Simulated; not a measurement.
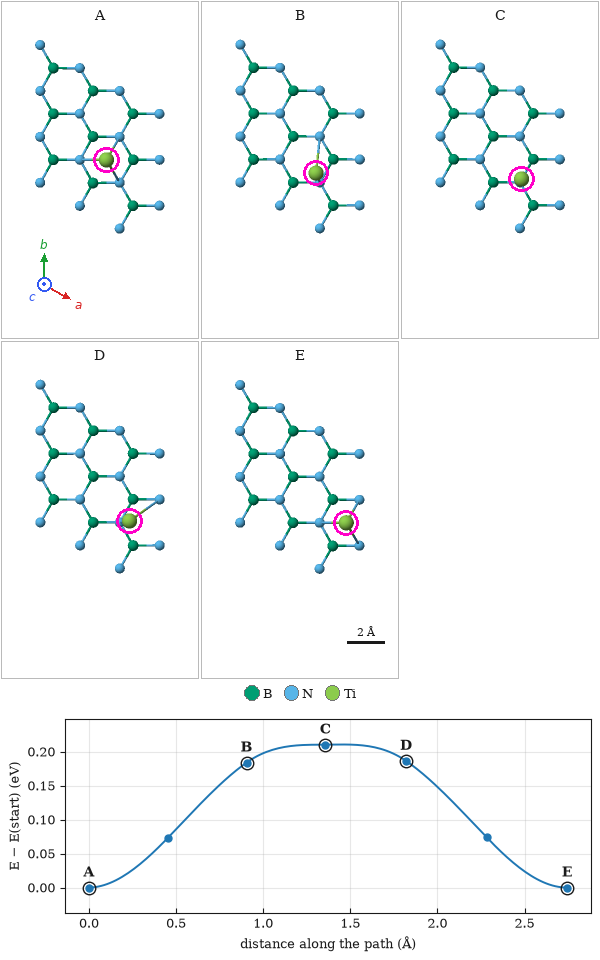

NEB run on Ti on hBN monolayer (19 atoms in the cell). Images are numbered from 0 (start) to 6 (end). Frames A to E are images 0, 2, 3, 4, 6. A ball-and-stick model of the simulation cell, with the vacuum cut short (origin moved), seen along the c axis. The moving atom is ringed, with any periodic copies. Bonds to atoms that aren't drawn are left out.

Theory: DFT PBE-D3(BJ), scalar-relativistic, plane waves, PAW. Settings: plane-wave cutoff 420 eV; k-point mesh 2 × 2 × 1; Gaussian smearing 0.02 eV; spin collinear; 5 movable images; climbing image; force threshold 0.05 eV/Å; iteration limit 36; starting path by image-dependent pair potential.

Describe the mechanism and the energy profile.

The two ends have the same energy, and the highest point, image 3, lies 0.210 eV above the start. The adsorbate starts on a top site and hops by a lattice vector of the surface; other mechanisms, such as exchange with a surface atom, weren't searched. The Ti atom travels furthest, 2.51 Å from end to end, on a path that bends up to 0.57 Å away from the straight line. At the highest image its nearest neighbour (N) is 2.33 Å away, against 2.46 Å at the start, and the surrounding atoms stand up to 0.06 Å off the mean of their end positions. The band converged in 8 iterations. The largest component of the band force went from 0.75 to 0.025 eV/Å. The climbing image converged on the top of the path. A check of its curvatures didn't confirm a first-order saddle.

Limits of the set-up: the periodic images lie only 7.5 Å apart, so the values are limited by the cell's size.

Time and hardware: the PBE-D3(BJ) path search behind this (19 atoms in its input) took 17 min of wall time on 2 threads of Arm Neoverse V2, with a peak memory of 2 GiB. Command: `dft run input.yaml --threads 2 --pin off --max-ram 5120MiB --backend cpu --events-out ev --progress --plain --runs-dir out`. The host was shared, and the program was a development build.
